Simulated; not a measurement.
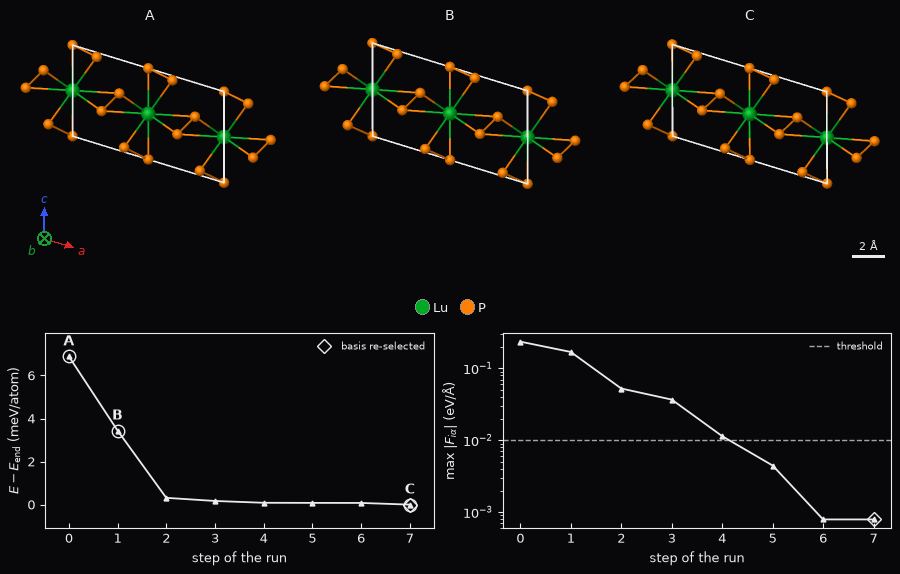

Frames of a relaxation of a crystal of LuP$_{5}$ (built on the YMg5-12 type type), marked on the history of the run. A ball-and-stick model of the conventional cell (2 times the calculation's cell), seen along the b axis. Lengths and directions refer to the drawn axes.

The calculation used DFT, r2SCAN+rVV10, plane waves, PAW.

Input
```yaml
crystal:
  lattice:
    - [4.9934511028, -1.7271938721, 0.0553808893]
    - [4.9934511028, 1.7271938721, 0.0553808893]
    - [-1.7482968068, 0.0, 5.4723275436]
  atoms:
    - { symbol: Lu, position: [0.5, 0.5, 0.5] }
    - { symbol: P, position: [0.1916476977, 0.1916476977, 0.3735753526] }
    - { symbol: P, position: [0.8405308894, 0.8405308894, 0.0497726082] }
    - { symbol: P, position: [0.5, 0.5, 0.0] }
    - { symbol: P, position: [0.1594691106, 0.1594691106, 0.9502273918] }
    - { symbol: P, position: [0.8083523023, 0.8083523023, 0.6264246474] }
kpoints:
  mp_grid: { grid: [8, 8, 4] }
hamiltonian:
  xc: r2scan
  dispersion: rvv10
scf:
  occupations: { method: fermi_dirac, width: 0.03 }
relax:
  f_tol: 0.01
  cell: {}
  max_steps: 120
```

Run as
```bash
dft run input.yaml --threads 2 --pin off --max-ram 2211MiB --backend cpu --events-out ev --progress --plain --runs-dir out
```

Question: What happens along the run?

Answer: The largest moves relative to the cell, 0.043 Å, are those of P3 and P5. P5 goes along +c. Lu stays in place. The volume changes by +2.7 %, with a 9.988 → 10.191 Å (+2.0 %), b 3.454 → 3.457 Å (+0.1 %), c 5.745 → 5.785 Å (+0.7 %), β 107.1° → 107.3°. Near-neighbour distances that change, for instance: Lu1–P2 2.949 → 3.009 Å, Lu1–P3 3.129 → 3.177 Å, Lu1–P2 (another image) 2.827 → 2.848 Å, P3–P5 2.444 → 2.464 Å. The space group stays C2/m (No. 12). After 6 accepted moves (7 points after the start) the energy has fallen by 6.9 meV per atom. The largest force component goes from 0.24 to 0.00079 eV/Å. Pressure: 2.47 GPa at the start and 0.00 GPa at the end. The SCF was repeated once at an unchanged geometry on a basis and grid sized afresh for the cell, which shifted the energy by 0.1 meV per atom at most. From step 0 to 1: P atoms move most (0.08 Å), volume +4.9 %, energy −3.4 meV per atom. From step 1 to 7: P atoms move most (0.03 Å), volume −2.1 %, energy −3.4 meV per atom.

The r2SCAN+rVV10 relaxation behind this (6 atoms in its input) took 2.9 min on 2 threads of Arm Neoverse V1, with a peak memory of 0.99 GiB. The host was shared with other jobs. The program was a development build.
